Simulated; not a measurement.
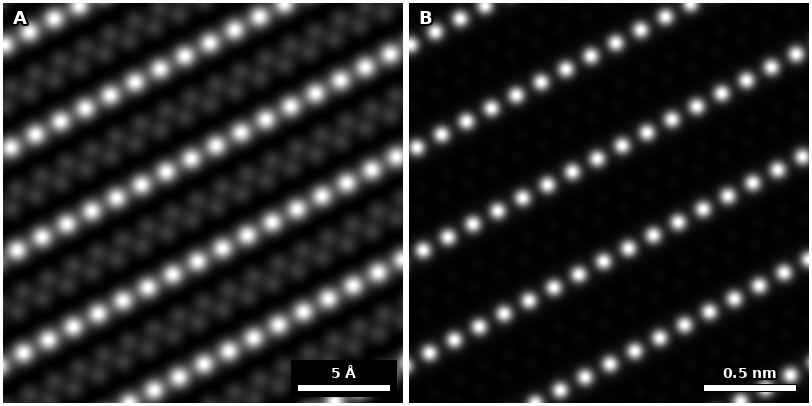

Two simulated images of the same area of ThSi2 (I4/mmm, No. 139) along [210], with a probe of 0.74 Å. One is incoherent Z contrast (Z^1.8 per atom), the other the projected potential of neutral atoms blurred by the probe (iDPC-like, thin sample). Brightness is counted from the darkest point of the image. Model: coordinates from a relaxation at fixed volume with DFT PBE, scalar-relativistic, plane waves, PAW; the starting structure was generated, so it need not be a known form of this composition.

**Which panel is which, and how can one tell?**

B is the Z-contrast image and A the potential image. The columns of 1 Si per repeat reach about 3 % of the brightest peak (1 Th) in B but about 22 % in A, mainly since the potential grows much more slowly with atomic number. The Si columns show clearly in A alone.

The PBE fixed-volume relaxation behind this (3 atoms in its input) took 58 s on 2 threads (processor not recorded). Command: `dft run input.yaml --threads 2 --pin off --max-ram 2662MiB --backend cpu --events-out ev --progress --plain --runs-dir out`. The program was a development build.
